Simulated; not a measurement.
**Geometry relaxation of LaC2**

- system: LaC2 (3 atoms in the cell)
- method: DFT PBEsol, scalar-relativistic, plane waves, PAW, no spin polarisation

The structure was built on a prototype by a generator; it need not be a known phase. Figures and captions count atoms from 1; the log counts them from 0 in places.

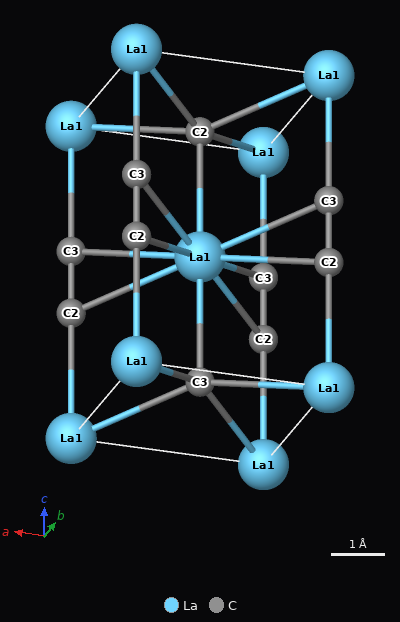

The input geometry (ball-and-stick view of the cell 2 times as large as that of the calculation, set on its symmetry axes, seen at an oblique angle; atoms are numbered from 1 in the order of the input).

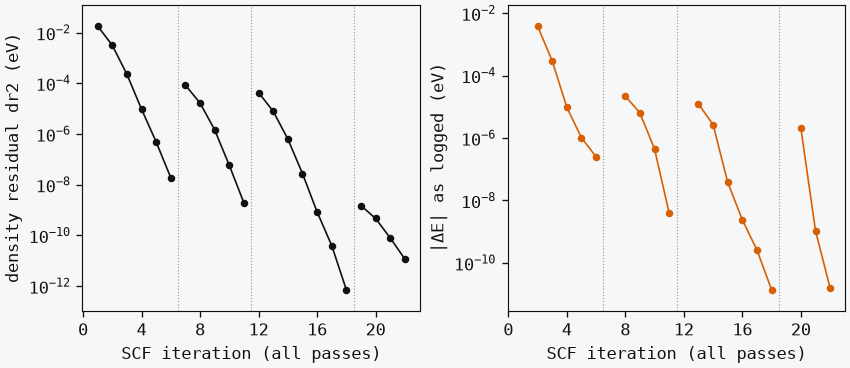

Convergence of the self-consistent field: density residual dr2 and size of the energy change against the SCF iteration. The dotted lines part the SCF passes of the relaxation: geometry steps, rejected trials and re-solves on a re-selected basis. The passes take 6, 5, 7 and 4 iterations.

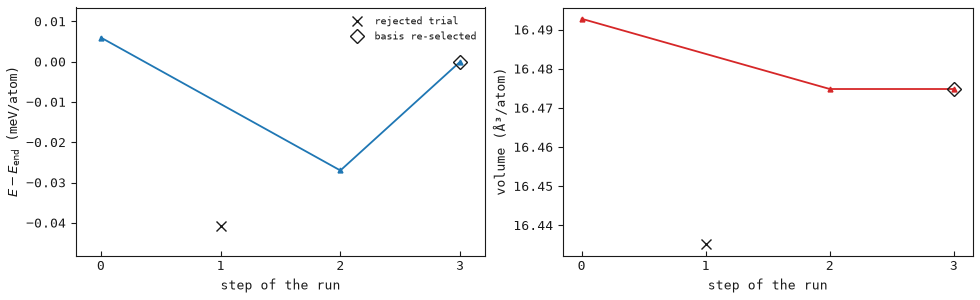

Progress of the relaxation, step by step (the first geometry is step 0 here and step 1 in the log). After 2 geometry steps the energy has fallen by next to nothing (0.0 meV per atom). The largest force component goes from 0.013 to 0.0045 eV/Å. Pressure: −0.07 GPa at the start and 0.01 GPa at the end. The line search rejected the trial step at point 1 (counted from 0) and went back. The atoms keep their places relative to the cell (all moves are under 0.005 Å). A last SCF at the same geometry on a re-selected plane-wave basis shifts the energy by +0.0 meV per atom.

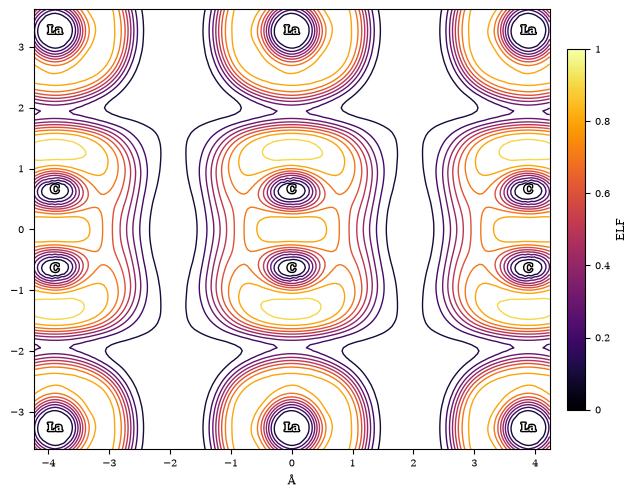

ELF on the (100) plane of the conventional cell. The plane passes through La and C nuclei. C–C (1.29 Å): the ELF peaks at about 0.90 between the atoms (inside overlapping PAW spheres, so only a guide); a double or triple bond. La–C (2.62 Å): the ELF is about 0.20 at the midpoint; no shared pair; the contact is polar. The strong features right at La lie inside the PAW spheres (semicore, d or f shells) and say nothing about bonding. The plotted fields are those of the smooth pseudo-waves, so they aren't physical inside the PAW spheres.

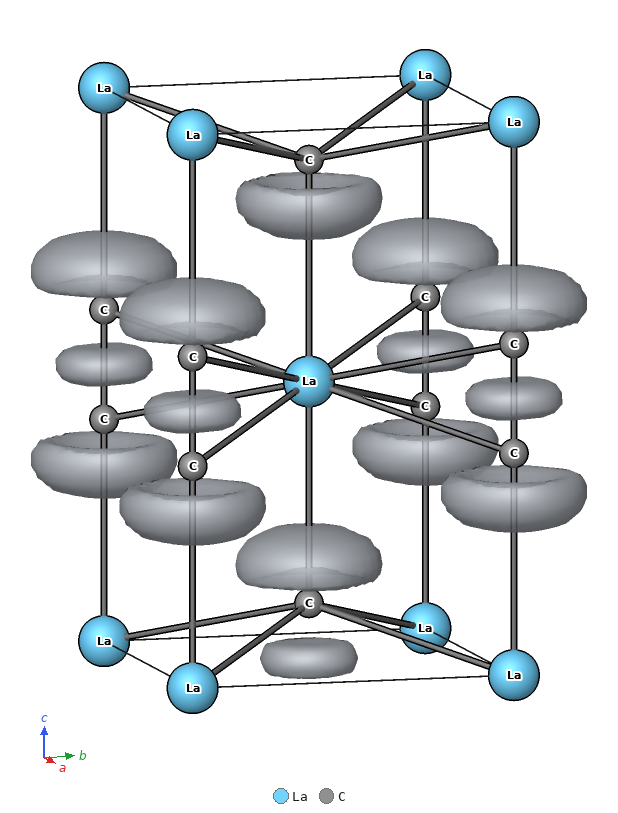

Isosurface of the electron localisation function at 0.8 (grey), seen slightly off an axis. Core shells and regions of very low density are left out. Sticks mark near contacts. The outline is the cell set on symmetry axes. Along the contacts the grid gives the following. C–C (1.29 Å): the ELF peaks at about 0.90 between the atoms (inside overlapping PAW spheres, so only a guide) (a double or triple bond). La–C (2.62 Å): the ELF is about 0.20 at the midpoint (a polar contact without a shared pair, in a metal).

The input and output of the run follow.

Input file
```yaml
crystal:
  lattice:
    - [-1.9464816437, 1.9464816437, 3.2647835313]
    - [1.9464816437, -1.9464816437, 3.2647835313]
    - [1.9464816437, 1.9464816437, -3.2647835313]
  atoms:
    - { symbol: La, position: [0.0, 0.0, 0.0] }
    - { symbol: C, position: [0.400919758, 0.400919758, 0.0] }
    - { symbol: C, position: [0.599080242, 0.599080242, 0.0] }
basis:
  ecutwfc: 420
kpoints:
  mp_grid: { grid: [16, 16, 16] }
hamiltonian:
  xc: pbesol
scf:
  occupations: { method: gaussian, width: 0.1 }
output:
  forces: true
  stress: true
  eigenvalues: true
  write_density: true
  write_potential: true
  elf: true
  volumetric_format: npy
relax:
  adjacent_minimum: "off"
  f_tol: 0.005
  max_steps: 80
  cell: { stress_tol: 0.05 }
```

Run as:
```bash
dft run input.yaml --threads 2 --pin off --max-ram 5632MiB --backend cpu --events-out ev --progress --plain --runs-dir out
```

What the program printed
```
Engine: dft, aarch64-unknown-linux-gnu
Pseudopotentials: kind: paw
Pseudopotential: La, paw, valence charge 11, recommended cutoff 420 eV (normal), La.paw
Pseudopotential: C, paw, valence charge 4, recommended cutoff 420 eV (normal), C.paw
Functional definition: PBEsol
  exchange = pbesol_x
  correlation = pbesol_c
Crystal: 3 atoms, lattice volume = 49.478 Å³
Basis set: ecut = 420 eV, 967 PW (Γ), exchange–correlation on 60×60×60 points (8 copies of the dense FFT grid, shifted against one another)
Bands: 14, of which v1, the nominal top of the filled ones, is band 10 counted from 1 (9 counted from 0)
Symmetry: 16 space group operations
Space group: I4/mmm (ITA 139), of the structure as read, at distance tolerance 3.7e-5 Å
k-points: 349 of 4096
Non-local potential: La, projectors of the file, l = 0: 3, l = 1: 2, l = 2: 2, l = 3: 3
Non-local potential: C, projectors of the file, l = 0: 2, l = 1: 2, l = 2: 1
PAW form: soft (Blöchl's): semilocal exchange-correlation on the pseudo side does not see the compensation charge
PAW frozen core: La, regenerated for the run's functional, and the local potential with it (the file was generated under x = pbe(κ = 0.804, μ = 0.2195149727645171), c = pbe(β = 0.06672455060314922))
PAW frozen core: C, regenerated for the run's functional, and the local potential with it (the file was generated under x = pbe(κ = 0.804, μ = 0.2195149727645171), c = pbe(β = 0.06672455060314922))
PAW one-centre angular grid: La, 590 points (default); XC on 64 Gauss nodes
PAW one-centre angular grid: C, 110 points (default); XC on 64 Gauss nodes
Initial density: superposition of atomic densities (neutral atoms: chi_scale 0, normalization atom), corrected by the library's trained network
Initial wavefunctions: pseudopotential atomic-orbital guess
Functional: x = pbesol(κ = 0.804, μ = 0.12345679012345678), c = pbesol(β = 0.046)
SCF iter   1: F=—  HF=-6655.042724 eV  |F-HF|=—  |Δ(HF+E_count)|=         —  Δρ=5.49e-3  dr2=1.81e-2  ethr=1.77e-3  ⟨swp⟩=4.0  Hψ=22281  notcnv=0
preconditioner: auto → Kerker (q_TF=auto, 2.326 Å⁻¹)  [metal: Δε(μ)=0.011 eV  Ē_g=11.310 eV  σ=0.100 eV  W_gap=0.06  n_scr=14 (ndim 8)  ℏωp=21.8 eV  f_vac=0.000  D(μ)=0.94/eV (n_scr^D=0)]
SCF iter   2: F=—  HF=-6655.038875 eV  |F-HF|=—  |Δ(HF+E_count)|=   3.85e-3  Δρ=2.30e-3  dr2=3.13e-3  ethr=9.55e-5  ⟨swp⟩=2.5  Hψ=9973  notcnv=0
SCF iter   3: F=—  HF=-6655.038578 eV  |F-HF|=—  |Δ(HF+E_count)|=   2.97e-4  Δρ=6.14e-4  dr2=2.25e-4  ethr=1.65e-5  ⟨swp⟩=2.0  Hψ=6378  notcnv=0
SCF iter   4: F=—  HF=-6655.038588 eV  |F-HF|=—  |Δ(HF+E_count)|=   9.60e-6  Δρ=1.37e-4  dr2=9.44e-6  ethr=1.19e-6  ⟨swp⟩=2.5  Hψ=7966  notcnv=0
SCF iter   5: F=—  HF=-6655.038589 eV  |F-HF|=—  |Δ(HF+E_count)|=   1.02e-6  Δρ=3.38e-5  dr2=4.81e-7  ethr=4.97e-8  ⟨swp⟩=2.6  Hψ=7101  notcnv=0
SCF iter   6: F=-6655.038589 eV  HF=-6655.038589 eV  |F-HF|=3.23e-9  |Δ(HF+E_count)|=   2.50e-7  Δρ=6.84e-6  dr2=1.86e-8  ethr=5.26e-10  ⟨swp⟩=10.3  Hψ=36898  notcnv=0
SCF 1 converged in 6 iterations: F = -6655.038589 eV  dr2 = 1.86e-8
  greatest PAW one-centre occupation: 0.972 electrons in one spin orbital (limit 2), on the La atom at site 0 (counted from 0), in its partial waves of l = 0
relax step   1: F+E_penalty+E_count = -6655.03858893 eV  Δ(F+E_penalty+E_count) = +0.000e0 eV  max|allowed force component| = 1.342e-2 eV/Å  Δτ_max = 0.0000 Å  P = -0.069 GPa  Ω = 49.478 Å³  (6 SCF iters, dr2 threshold 1.00e-7 eV, accepted)
Crystal: 3 atoms, lattice volume = 49.305 Å³
Initial density: handed on by an earlier stage of this run
Initial wavefunctions: those handed on with the density
iter 1 solved again at ethr=4.62e-7 eV; its pass at ethr=3.10e-3 eV (dr2=8.78e-5 eV) is discarded
SCF iter   1: F=—  HF=-6655.038758 eV  |F-HF|=—  |Δ(HF+E_count)|=         —  Δρ=3.32e-4  dr2=8.41e-5  ethr=4.62e-7  ⟨swp⟩=2.0  Hψ=42278  notcnv=0
preconditioner: auto → Kerker (q_TF=auto, 2.327 Å⁻¹)  [metal: Δε(μ)=0.005 eV  Ē_g=11.346 eV  σ=0.100 eV  W_gap=0.03  n_scr=14 (ndim 8)  ℏωp=21.8 eV  f_vac=0.000  D(μ)=0.92/eV (n_scr^D=0)]
SCF iter   2: F=—  HF=-6655.038736 eV  |F-HF|=—  |Δ(HF+E_count)|=   2.20e-5  Δρ=1.43e-4  dr2=1.66e-5  ethr=4.43e-7  ⟨swp⟩=2.0  Hψ=6247  notcnv=0
SCF iter   3: F=—  HF=-6655.038730 eV  |F-HF|=—  |Δ(HF+E_count)|=   6.34e-6  Δρ=4.11e-5  dr2=1.44e-6  ethr=8.73e-8  ⟨swp⟩=2.0  Hψ=6250  notcnv=0
SCF iter   4: F=—  HF=-6655.038729 eV  |F-HF|=—  |Δ(HF+E_count)|=   4.38e-7  Δρ=9.41e-6  dr2=5.73e-8  ethr=7.59e-9  ⟨swp⟩=2.0  Hψ=6451  notcnv=0
SCF iter   5: F=-6655.038729 eV  HF=-6655.038729 eV  |F-HF|=3.96e-10  |Δ(HF+E_count)|=   3.83e-9  Δρ=2.02e-6  dr2=1.88e-9  ethr=2.75e-10  ⟨swp⟩=8.3  Hψ=31290  notcnv=0
SCF 2 converged in 5 iterations: F = -6655.038729 eV  dr2 = 1.88e-9
relax step   2: F+E_penalty+E_count = -6655.03872915 eV  Δ(F+E_penalty+E_count) = -1.402e-4 eV  max|allowed force component| = 4.388e-3 eV/Å  Δτ_max = 0.0000 Å  P = +0.219 GPa  Ω = 49.305 Å³  energy of the carried Pulay correction = +2.232e-4 eV  (5 SCF iters, dr2 threshold 5.23e-8 eV, rejected (line search))
Crystal: 3 atoms, lattice volume = 49.424 Å³
iter 1 solved again at ethr=2.39e-7 eV; its pass at ethr=3.10e-3 eV (dr2=4.53e-5 eV) is discarded
SCF iter   1: F=—  HF=-6655.038703 eV  |F-HF|=—  |Δ(HF+E_count)|=         —  Δρ=2.35e-4  dr2=4.30e-5  ethr=2.39e-7  ⟨swp⟩=2.2  Hψ=42017  notcnv=0
preconditioner: auto → Kerker (q_TF=auto, 2.326 Å⁻¹)  [metal: Δε(μ)=0.001 eV  Ē_g=11.334 eV  σ=0.100 eV  W_gap=0.01  n_scr=14 (ndim 8)  ℏωp=21.8 eV  f_vac=0.000  D(μ)=0.92/eV (n_scr^D=0)]
SCF iter   2: F=—  HF=-6655.038691 eV  |F-HF|=—  |Δ(HF+E_count)|=   1.23e-5  Δρ=9.76e-5  dr2=7.85e-6  ethr=2.26e-7  ⟨swp⟩=2.0  Hψ=6293  notcnv=0
SCF iter   3: F=—  HF=-6655.038688 eV  |F-HF|=—  |Δ(HF+E_count)|=   2.68e-6  Δρ=2.77e-5  dr2=6.31e-7  ethr=4.13e-8  ⟨swp⟩=2.0  Hψ=6305  notcnv=0
SCF iter   4: F=—  HF=-6655.038688 eV  |F-HF|=—  |Δ(HF+E_count)|=   3.78e-8  Δρ=6.33e-6  dr2=2.74e-8  ethr=3.32e-9  ⟨swp⟩=2.0  Hψ=6481  notcnv=0
SCF iter   5: F=—  HF=-6655.038688 eV  |F-HF|=—  |Δ(HF+E_count)|=   2.39e-9  Δρ=1.38e-6  dr2=8.39e-10  ethr=1.44e-10  ⟨swp⟩=2.4  Hψ=8136  notcnv=0
SCF iter   6: F=—  HF=-6655.038688 eV  |F-HF|=—  |Δ(HF+E_count)|=  2.56e-10  Δρ=2.51e-7  dr2=3.95e-11  ethr=4.41e-12  ⟨swp⟩=2.4  Hψ=6881  notcnv=0
SCF iter   7: F=-6655.038688 eV  HF=-6655.038688 eV  |F-HF|=9.09e-13  |Δ(HF+E_count)|=  1.36e-11  Δρ=4.86e-8  dr2=7.05e-13  ethr=1.00e-12  ⟨swp⟩=6.0  Hψ=22794  notcnv=0
SCF 3 converged in 7 iterations: F = -6655.038688 eV  dr2 = 7.05e-13
relax step   3: F+E_penalty+E_count = -6655.03868838 eV  Δ(F+E_penalty+E_count) = -9.945e-5 eV  max|allowed force component| = 4.429e-3 eV/Å  Δτ_max = 0.0000 Å  P = +0.008 GPa  Ω = 49.424 Å³  energy of the carried Pulay correction = +6.939e-5 eV  (7 SCF iters, accepted)
Initial wavefunctions: pseudopotential atomic-orbital guess (no wavefunctions were taken with the density)
iter 1 solved again at ethr=1.05e-7 eV; its pass at ethr=3.10e-3 eV (dr2=2.00e-5 eV) is discarded
SCF iter   1: F=—  HF=-6655.038609 eV  |F-HF|=—  |Δ(HF+E_count)|=         —  Δρ=4.56e-6  dr2=1.49e-9  ethr=1.05e-7  ⟨swp⟩=3.7  Hψ=38877  notcnv=0
eigensolver tolerance schedule: the retry pair's looser diagonalisation over-reported the residual by 13367.86 of it (diagonalisation noise at 0.83 of the residual, at the tolerance the schedule requests for it); recorded, not acted on — ethr = c·dr2/N_el stays at c = 1.0e-1
preconditioner: auto → Kerker (q_TF=auto, 2.326 Å⁻¹)  [metal: Δε(μ)=0.002 eV  Ē_g=11.337 eV  σ=0.100 eV  W_gap=0.01  n_scr=14 (ndim 8)  ℏωp=21.8 eV  f_vac=0.000  D(μ)=0.92/eV (n_scr^D=0)]
SCF iter   2: F=—  HF=-6655.038607 eV  |F-HF|=—  |Δ(HF+E_count)|=   2.05e-6  Δρ=2.45e-6  dr2=4.63e-10  ethr=7.86e-12  ⟨swp⟩=3.3  Hψ=10805  notcnv=0
SCF iter   3: F=—  HF=-6655.038607 eV  |F-HF|=—  |Δ(HF+E_count)|=   1.07e-9  Δρ=3.50e-7  dr2=7.87e-11  ethr=2.44e-12  ⟨swp⟩=2.0  Hψ=6820  notcnv=0
SCF iter   4: F=-6655.038607 eV  HF=-6655.038607 eV  |F-HF|=1.09e-11  |Δ(HF+E_count)|=  1.55e-11  Δρ=1.53e-7  dr2=1.16e-11  ethr=1.00e-12  ⟨swp⟩=6.1  Hψ=21457  notcnv=0
SCF 4 converged in 4 iterations: F = -6655.038607 eV  dr2 = 1.16e-11
relax step   4: F+E_penalty+E_count = -6655.03860724 eV  Δ(F+E_penalty+E_count) = +8.114e-5 eV  max|allowed force component| = 4.469e-3 eV/Å  Δτ_max = 0.0000 Å  P = +0.006 GPa  Ω = 49.424 Å³  stress off target by 6.34e-3 GPa  SCF on the basis re-selected at this cell (its energy is not comparable with the rows above)  (4 SCF iters)
basis re-selected at this cell: Δ(F+E_penalty+E_count) = +8.114e-5 eV, ΔP = -0.002 GPa vs the last step (what re-selecting the basis moved, of the pressure what is left beyond the Pulay correction that the steps carried, after the strain that the cell walked since its last selection, with what the two solves' SCF thresholds leave and, on support functions, any second-order correction that the steps lacked; it is no measure of the basis error at this ecutwfc). This SCF's stress stands 6.34e-3 GPa from its target on what of the cell is left free (relax.cell.stress_tol is 5.00e-2 GPa) and its largest allowed force component is 4.47e-3 eV/Å (relax.f_tol is 5.00e-3 eV/Å): within both
SCF converged after 4 iterations
Free energy (F): -6655.038607 eV
Harris-Foulkes:  -6655.038607 eV  (|F-HF|=1.09e-11)
Internal energy: -6655.033991 eV  (E = F + TS)
E sigma→0 (E₀):  -6655.036299 eV
Entropy (-TS):   -0.004616 eV (-1.539 meV/atom)
Fermi energy:    10.610923 eV
--- Per-component energies (eV) ---
  E_band       = -22.261350
  E_kinetic    = 365.685609
  E_local      = -496.197839  (includes V_loc(G=0)·N_el)
  E_nonlocal   = 153.404529
  E_hartree    = 148.688856
  E_xc         = -232.641760
  E_vxc        = -264.335528  (∫ρ·V_xc dr)
  E_paw        = -5519.096418  (= ΣΔE_a)
  E_vpaw       = -78.195824  (= ΣTr[D̂ρ^β])
  E_aug_tail   = 0.000013  (compensation charges beyond the density's cutoff)
  E_ewald      = -1075.088693
  E_core_change = 0.211710  (= ΣΔE_core)
  E_smearing   = -0.004616  (= −TS)
  E_closure    = 0.000000  (closes the sum)
  Σ components = -6655.038607   (vs F -6655.038607, Δ=0.00e0)
--- Forces (eV/Å), atoms counted from 1 ---
  atom   1  La     0.00000000     0.00000000     0.00000000
  atom   2  C     -0.00000000     0.00000000    -0.00446946
  atom   3  C     -0.00000000     0.00000000     0.00446946
  max |Σ_I F_I| component: 2.78e-17 eV/Å
--- Stress (GPa, compression-positive) ---
        0.005240       0.000000       0.000000
        0.000000       0.005240       0.000000
        0.000000       0.000000       0.006343
  P = ⅓ Tr σ = 0.0056 GPa (0.056 kbar)
--- Band table (eV; the first three rows and the last of 349) ---
  k-point 0: bands = ["-21.6740", "-5.1811", "-5.1811", "-5.0528", "-4.0865", "5.7421", "5.7914", "7.4857", "7.4857", "10.5076", "10.5076", "11.1668", "12.6313", "13.2992"]
  k-point 1: bands = ["-21.6685", "-5.3691", "-5.2021", "-5.0618", "-3.8714", "5.7047", "5.8047", "7.2470", "7.4652", "10.3557", "10.6800", "11.3237", "12.7142", "13.3131"]
  k-point 2: bands = ["-21.6531", "-5.6949", "-5.2612", "-5.0876", "-3.4907", "5.6195", "5.8133", "6.7932", "7.4257", "9.9913", "11.1474", "11.7388", "12.8865", "13.2263"]
  k-point 348: bands = ["-21.6028", "-5.8710", "-5.3587", "-5.3587", "-4.0034", "5.3153", "7.3152", "7.3152", "8.0092", "9.8787", "13.0629", "13.0967", "13.1236", "13.1236"]
--- Relaxed structure (3 steps of the walk, 2 accepted, 1 SCFs on fresh bases) ---
  F+E_penalty+E_count = -6655.03860724 eV   max|allowed force component| = 4.469e-3 eV/Å   (the final SCF, on the basis selected at the relaxed cell)
  cell:  # Å, volume = 49.4245 Å³
    - [-1.9452730359163128, 1.9452730359163128, 3.2652852763760043]
    - [1.9452730359163128, -1.9452730359163128, 3.2652852763760043]
    - [1.9452730359163128, 1.9452730359163128, -3.2652852763760043]
  atoms:
    - { symbol: La, position: [3.0920050521358594e-36, 6.184010104271719e-36, 9.276015156407578e-36] }
    - { symbol: C, position: [0.40092124847389476, 0.40092124847389476, -6.06709915317143e-36] }
    - { symbol: C, position: [0.5990787515261052, 0.5990787515261052, -1.834181099512251e-35] }
```

Trajectory as extended XYZ (Å, eV, eV/Å), 4 frames, from step=1 to step=4
```
3
Lattice="-1.9465 1.9465 3.2648 1.9465 -1.9465 3.2648 1.9465 1.9465 -3.2648" Properties=species:S:1:pos:R:3:forces:R:3 step=1 energy=-6655.03859 pressure_GPa=-0.07
La    0.0000    0.0000    0.0000    0.0000   0.0000   0.0000
C     0.0000    0.0000    2.6178    0.0000   0.0000  -0.0134
C     0.0000    0.0000    3.9117    0.0000   0.0000   0.0134
3
Lattice="-1.9429 1.9429 3.2655 1.9429 -1.9429 3.2655 1.9429 1.9429 -3.2655" Properties=species:S:1:pos:R:3:forces:R:3 step=2 energy=-6655.03873 pressure_GPa=0.22 accepted=F
La    0.0000    0.0000    0.0000    0.0000   0.0000   0.0000
C     0.0000    0.0000    2.6185    0.0000   0.0000  -0.0044
C     0.0000    0.0000    3.9125    0.0000   0.0000   0.0044
3
Lattice="-1.9453 1.9453 3.2653 1.9453 -1.9453 3.2653 1.9453 1.9453 -3.2653" Properties=species:S:1:pos:R:3:forces:R:3 step=3 energy=-6655.03869 pressure_GPa=0.01
La    0.0000    0.0000    0.0000    0.0000   0.0000   0.0000
C     0.0000    0.0000    2.6182    0.0000   0.0000  -0.0044
C     0.0000    0.0000    3.9123    0.0000   0.0000   0.0044
3
Lattice="-1.9453 1.9453 3.2653 1.9453 -1.9453 3.2653 1.9453 1.9453 -3.2653" Properties=species:S:1:pos:R:3:forces:R:3 step=4 energy=-6655.03861 pressure_GPa=0.01
La    0.0000    0.0000    0.0000    0.0000   0.0000   0.0000
C     0.0000    0.0000    2.6182    0.0000   0.0000  -0.0045
C     0.0000    0.0000    3.9123    0.0000   0.0000   0.0045
```

Summary

| quantity | value |
| --- | --- |
| outcome | converged |
| space group (tolerance 0.01 Å) | I4/mmm (139) |
| electrons treated | 19 |
| free energy | −6655.0386 eV |
| Fermi energy | 10.611 eV |
| gap on the k-point mesh | none (metallic) |
| pressure | 0.01 GPa |
| final volume | 49.42 Å³ |
| largest force (length of the vector) at the end | 0.004 eV/Å |
| final cell | a = 4.270 Å, b = 4.270 Å, c = 4.270 Å, α = 125.79°, β = 125.79°, γ = 80.23° |
| hardware | 2 threads of Arm Neoverse V2, 24 GiB of memory available, shared host |
| wall time | 25 s (CPU time 50 s) |
| peak memory | 0.54 GiB |
